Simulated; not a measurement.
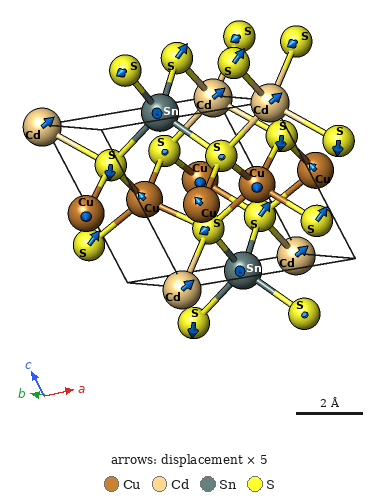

This is a relaxation of a crystal of CdCu₂SnS₄ (built on the stannite type). The starting structure is drawn; blue arrows show the displacements (the part carried along by the change of the cell is left out), 5 times their true length.

A ball-and-stick model of the cell of the calculation, reduced to other axes, seen from a free direction. Lengths and directions refer to the drawn axes.

Case: shaken.

All numbers below come from DFT, PBEsol, plane waves, PAW. (plane-wave cutoff 420 eV; k-point mesh 4 × 4 × 4; occupations fermi dirac; smearing width 0.05 eV; no spin polarisation; cell and atoms relaxed; force threshold 0.01 eV/Å; at most 120 steps)

> What happened in the run?

The energy falls by 0.302 eV per cell of the calculation in 4 accepted moves (5 points after the start). The largest force component goes from 1.3 to 0.0036 eV/Å. Pressure: 1.74 GPa at the start and −0.01 GPa at the end. At 1 point the geometry stayed and the basis and grid were re-selected for the new cell (energy shift of 0.4 meV per cell of the calculation at most each time). An S atom moves most relative to the cell: 0.11 Å roughly along [3 0 2]. Largest moves by element: S 0.11 Å, Sn 0.11 Å, Cu 0.11 Å, Cd 0.10 Å. The volume changes by +0.8 %, with a 5.508 → 5.529 Å (+0.4 %), b 5.534 → 5.529 Å (−0.1 %), c 6.588 → 6.683 Å (+1.4 %), α 113.4° → 114.4°, β 114.0° → 114.4°, γ 91.2° → 90.0°. Near-neighbour distances that change, for instance: S–Sn 2.309 → 2.448 Å, Cd–S 2.645 → 2.522 Å, Cd–S 2.401 → 2.523 Å, Cu–S 2.382 → 2.281 Å. Bond angles that change, for instance: Cd–S–Sn 111.2° → 103.7°, Cu–S–Sn 117.0° → 109.8°, S–Sn–S 106.7° → 113.1°. The space group (tolerance 0.01 Å) goes from P1 (No. 1) to I-42m (No. 121). The run took 38 s on 4 threads of Intel(R) Xeon(R) CPU @ 2.60GHz (Ice Lake), on a shared host, peak memory 0.76 GiB.
